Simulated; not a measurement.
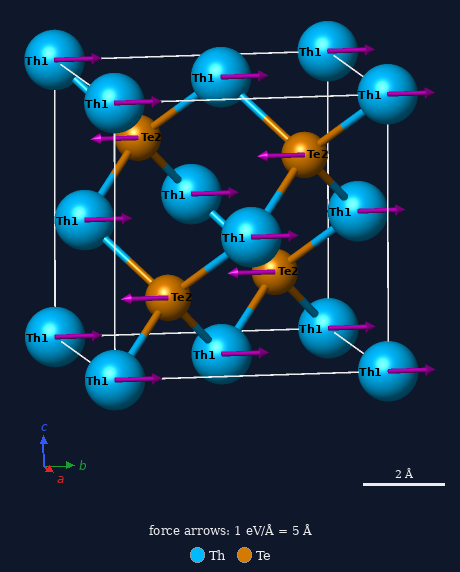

A changed version of a crystal of ThTe (built on the zincblende type), with the computed forces as purple arrows. Besides, the cell is strained by +1.0 % along [1 0 −1], −1.0 % along [1 0 1], none along the third axis (volume 0.0 %). Style: ball-and-stick. Shown: the conventional cell (4 times the calculation's cell), slightly off an axis. Lengths and directions refer to the drawn axes.

Level of theory: DFT PBEsol, scalar-relativistic, plane waves, PAW. (plane-wave cutoff 420 eV; k-point mesh 8 × 8 × 8; occupations gaussian; smearing width 0.05 eV; no spin polarisation)

> Where do the forces point?

The atoms keep their fractional coordinates. No relaxation follows. Among the bonded contacts that change: Te–Th 3.024 → 3.004 to 3.044 Å. The space group (tolerance 0.01 Å) goes from F-43m (No. 216) to Imm2 (No. 44). The energy rises by 1.6 meV per atom. The pressure goes from 0.0 to 0.0 GPa. The principal stresses (compression positive) are 0.7 GPa along [1 0 1], −0.6 GPa along [1 0 −1], none along the third axis. The largest forces, 0.24 eV/Å, act on Th1 and Te2; on Te2 it points along −b.

Wall times with 2 atoms in the input: PBEsol single point, 9.3 s on 4 threads of Arm Neoverse N1; PBEsol elastic-constant run, 23 s on 4 threads (processor not recorded). The times give a sense of scale, and aren't a controlled comparison. Some hosts were shared, and the program was a development build.
